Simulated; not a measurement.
# BaTi$_{2}$PbO$_{6}$: what the fields show

The calculation's input:

```
crystal:
  lattice:
    - [3.9290549812, 0.0, 0.0]
    - [0.0, 7.8465807027, 0.0]
    - [0.0, 0.0, 4.2081943577]
  atoms:
    - { symbol: Ba, position: [0.5, 0.0, 0.4112833178] }
    - { symbol: Ti, position: [0.0, 0.7482230369, 0.8885630958] }
    - { symbol: O, position: [0.5, 0.7467017763, 0.9556046519] }
    - { symbol: O, position: [0.0, 0.0, 0.9388072091] }
    - { symbol: O, position: [0.0, 0.749219127, 0.4659793247] }
    - { symbol: Pb, position: [0.5, 0.5, 0.336742563] }
    - { symbol: Ti, position: [0.0, 0.2517769631, 0.8885630958] }
    - { symbol: O, position: [0.5, 0.2532982237, 0.9556046519] }
    - { symbol: O, position: [0.0, 0.5, 0.9728787852] }
    - { symbol: O, position: [0.0, 0.250780873, 0.4659793247] }
kpoints:
  mp_grid: { grid: [6, 4, 6] }
  band_path:
    path:
      - [0.0, 0.0, 0.0]
      - [0.5, 0.0, 0.0]
      - [0.5, 0.5, 0.0]
      - [0.0, 0.5, 0.0]
      - [0.0, 0.0, 0.5]
      - [0.5, 0.0, 0.5]
      - [0.5, 0.5, 0.5]
      - [0.0, 0.5, 0.5]
      - [0.0, 0.0, 0.3333333333]
    npoints: 1
hamiltonian:
  xc: pbe
scf:
  occupations: { method: fixed }
  n_extra_bands: 12
magnetization:
  noncollinear: true
  spin_orbit: true
output:
  forces: true
  stress: true
  eigenvalues: true
  write_density: true
  write_potential: true
  elf: true
  volumetric_format: npy
```

Below, planes, directions and counts refer to the conventional cell (a = 3.93 Å, b = 7.85 Å, c = 4.21 Å, α = 90.00°, β = 90.00°, γ = 90.00°).

Space group Pmm2; a cell that goes back to a database of computed crystals (as listed there, or changed since), not necessarily the ambient phase; started from the tetragonal perovskite A host prototype, which need not be the ambient phase; computed pressure about 4 GPa in this cell.

These are results of DFT, PBE with spin-orbit coupling, plane waves, PAW, not measurements.

Core electrons are frozen (PAW), and the valence fields are smoothed inside the atomic spheres.

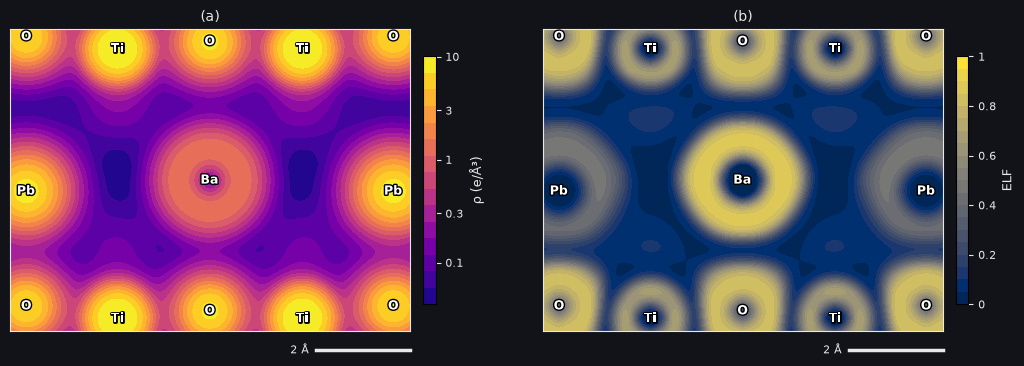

Figure 1. (a) valence charge density (pseudo); (b) ELF on the (101̄) plane of the conventional cell.

### Describe what can be read from this map.

- Atoms in the plane: Ba, Ti, O and Pb.
- Pb–O (2.49 Å): ρ at the midpoint is about 0.33 e/Å³; the ELF is about 0.15 at the midpoint; no localised pair shows between them.
- Ti–O (1.98 Å): ρ at the midpoint is about 0.66 e/Å³; the ELF peaks at about 0.85 in the valence shell of O, 0.6 Å from its nucleus, and is about 0.20 at the midpoint: no shared electron pair shows on this line.
- Ba–O (2.96 Å): ρ is about 0.15 e/Å³ halfway; the ELF is about 0.10 at the midpoint: a largely ionic contact.
- Between the atoms the lowest density in this plane is 0.04 e/Å³.
- The features right at Ba and Ti lie inside the PAW spheres, where the map follows smoothed inner orbitals and isn't to be read closely.

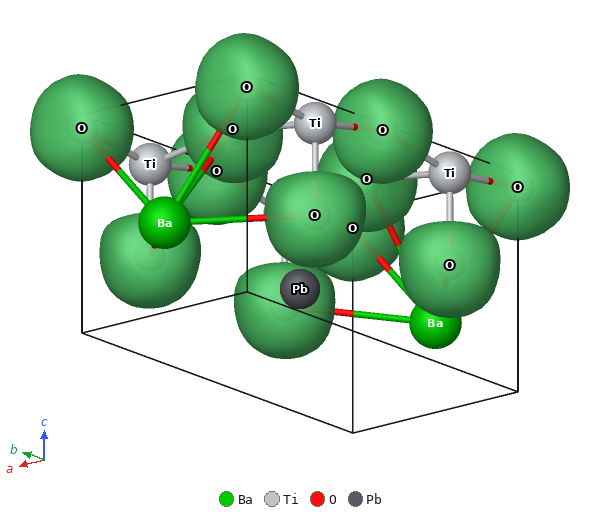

Figure 2. Isosurface of the electron localisation function at 0.6 (green), seen at an oblique angle. Core shells and regions of very low density are left out. Sticks mark near contacts.

### Describe the localisation domains.

The ELF exceeds this value in six regions wrapped around O (the valence shell of each), counted in one cell of 10 atoms. Regions shared between cells count once. Along the contacts the grid gives the following. Ti–O (1.78 Å): the ELF peaks at about 0.80 in the valence shell of O, 0.5 Å from its nucleus, and is about 0.30 at the midpoint; no shared electron pair shows on this line.

### Does the calculation make it a metal, or give it a gap?

It is gapped, with a Kohn–Sham gap of 2.1 eV at the computed k-points (the band edges may lie off the mesh, which would make the gap smaller).

Timing: the run behind this (10 atoms in its input) took 18 s of wall time on one NVIDIA H100 GPU, with 2 threads of AMD EPYC 7R13 (Zen 3). The machine was shared, so the time is rough. The program was a development build.
